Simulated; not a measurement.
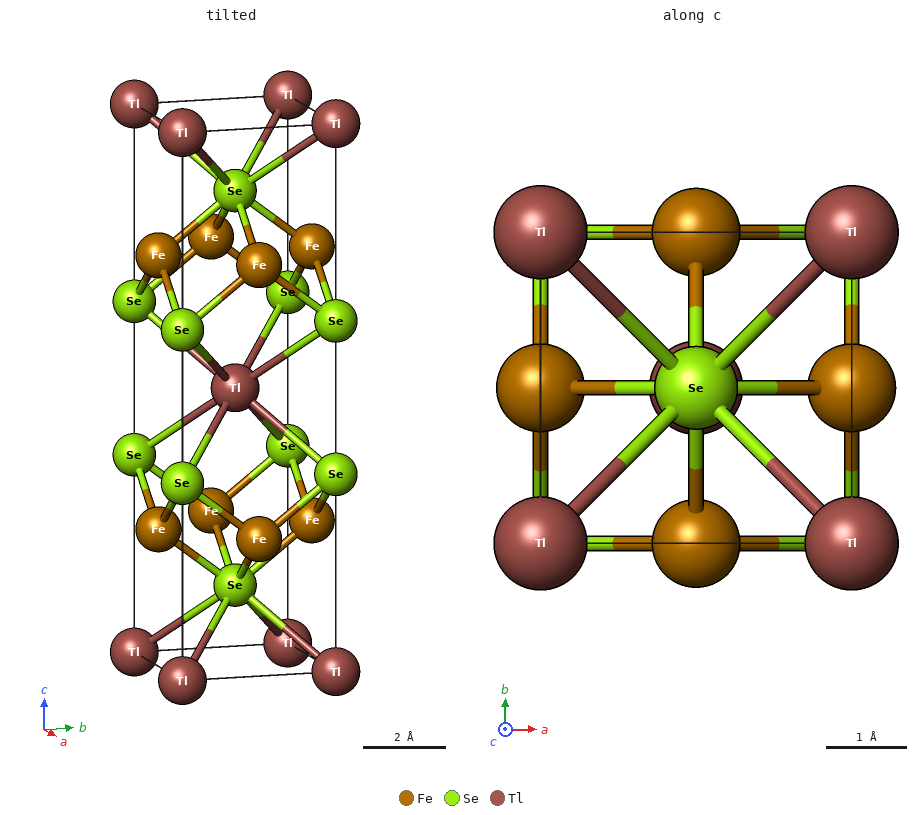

Crystal structure, ball-and-stick style, seen slightly off an axis and along the c axis. The edges of the conventional unit cell are marked. Cell: a = 3.93 Å, b = 3.93 Å, c = 13.64 Å, α = 90.00°, β = 90.00°, γ = 90.00°.

Where the cell comes from: a generated cell, made by putting these elements into a known structure type (the compound may or may not exist in this form). No relaxation was applied. It went into a calculation with the program.

Question: Give a description of the structure.

Answer: Formula: TlFe2Se2. The space group is I4/mmm (No. 139); the lattice is body-centred tetragonal. It belongs to the family called ThCr₂Si₂ type. The cell has 10 atoms, namely 2 Tl, 4 Fe, 4 Se. Each Fe atom is coordinated by four Se in a tetrahedral arrangement at about 2.5 Å. Se bonds to four Fe and four Tl (about 2.5 Å to Fe, 3.4 Å to Tl). The neighbours of Tl are eight Se in a cubic arrangement at about 3.4 Å. Not all metal-metal contacts are counted. The bonds build a three-dimensional framework.

The calculation used an electronic-structure code, DFT, PAW plane waves, PBE+U, with a cutoff energy of 420 eV, k-points about 0.28 Å⁻¹ apart, Fermi-Dirac smearing of 0.1 eV, U_eff = 1.53 eV on Fe d, inter-site V terms, collinear spins.

Question: Which atoms carry magnetic moments in this run, and how do they order?

Answer: The state reached is ferromagnetic. Sizes: Fe 3.0 to 3.1 μB; net moment 6.8 μB in the run's cell of 5 atoms.

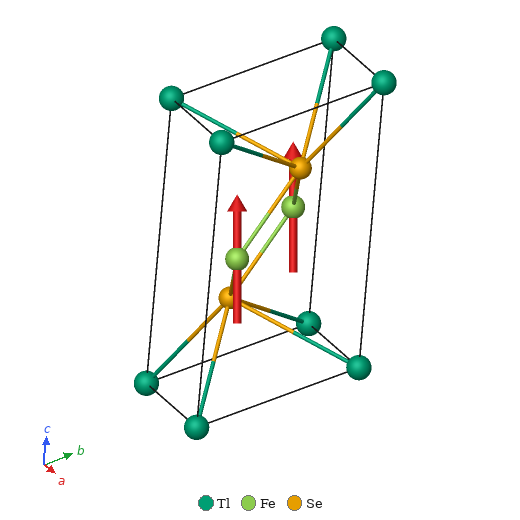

Site moments above 0.25 μB as arrows, small induced ones on non-metal atoms left out (red along the largest or up, blue against, purple across). The run's cell of 5 atoms is drawn, so axes and origin can differ from the first picture.

Question: Metal or not?

Answer: A metal: bands cross the Fermi level.

Question: How are the electrons shared out in a Bader analysis?

Answer: Tl +0.53 e; Fe +0.60 to +0.64 e; Se -0.88 e.

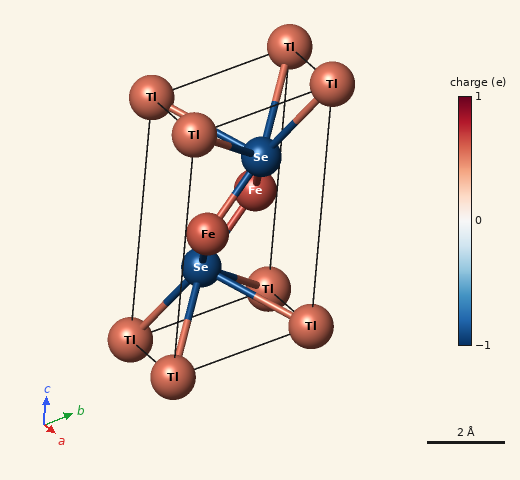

The atoms coloured by those charges. The run's cell of 5 atoms is drawn, so axes and origin can differ from the first picture.

Question: Does the calculation find this structure at rest?

Answer: No. The largest force is 0.50 eV/Å, on Se. The pressure is 3.5 GPa, so the cell would expand. The stress isn't hydrostatic: its largest component is 5.8 GPa in size.

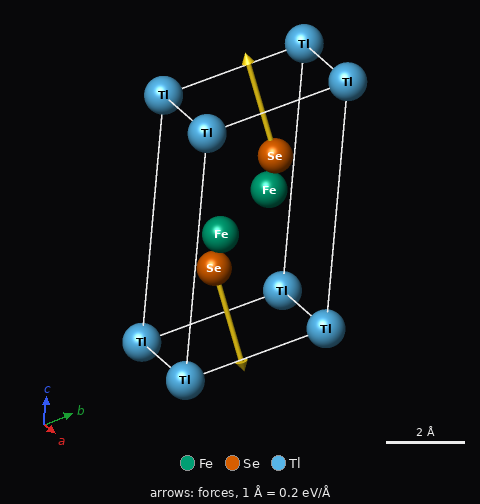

The forces as arrows. The run's cell of 5 atoms is drawn, so axes and origin can differ from the first picture.

Timing: the run behind this (5 atoms in its input) needed 5.6 min of wall time on one thread (processor not recorded). The program was a development build.
